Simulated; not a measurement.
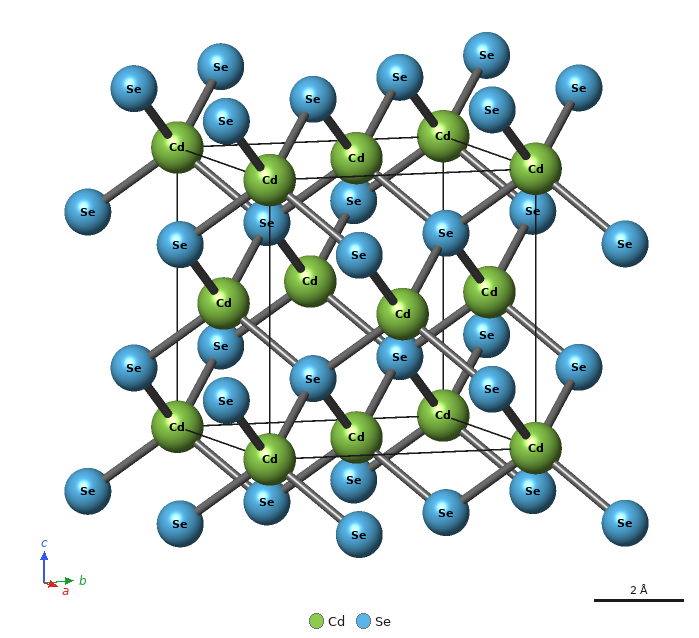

View slightly off an axis, drawn as a ball-and-stick model. One conventional unit cell is outlined, and atoms on its boundary appear in each equivalent place. Bonds that leave the box are completed with the atoms at their other ends.

CdSe, zinc blende (sphalerite type), space group F-43m (No. 216), a = 6.381 Å, b = 6.381 Å, c = 6.381 Å, α = 90.00°, β = 90.00°, γ = 90.00°. The structure was taken from a structure type filled with these elements by a generator (whether the compound takes this form wasn't checked). The cell was then strained or its atoms displaced on purpose. It went into a calculation with the program.

This one geometry was computed with an electronic-structure code (DFT, plane waves, PAW) at three levels of theory: r2SCAN, PBE and HSE06. It was relaxed with r2SCAN and then strained.

Question: How does the band gap change with the level of theory?

Answer: PBE: a gap of 0.31 eV, direct; r2SCAN: a gap of 0.77 eV, direct; HSE06: a gap of 1.19 eV, direct.

Question: Collect the results in a table.

Answer:
| level | cutoff (eV) | k-mesh of the run's cell | gap (eV) | pressure (GPa) |
| --- | --- | --- | --- | --- |
| r2SCAN | 500 | 8×8×8 | 0.77 | -4.7 |
| PBE | 420 | 8×8×8 | 0.31 | -3.2 |
| HSE06 | 420 | 6×6×6 | 1.19 | -4.4 |

Gaps are taken on the k-mesh, the band path or extra points of each run.

Wall time of the runs with 2 atoms in the input: PBE single point, 1.9 s; r2SCAN single point, 4 s; HSE06 single point, 72 s. They ran on 4 threads of Intel Xeon at 2.7 GHz. Launch command: `dft run input.yaml --threads 4 --pin off --max-ram 4608MiB --backend cpu --events-out ev --progress --plain --runs-dir out`. Each time covers all that its run computed. The hosts were shared with other jobs. The program was a development build.
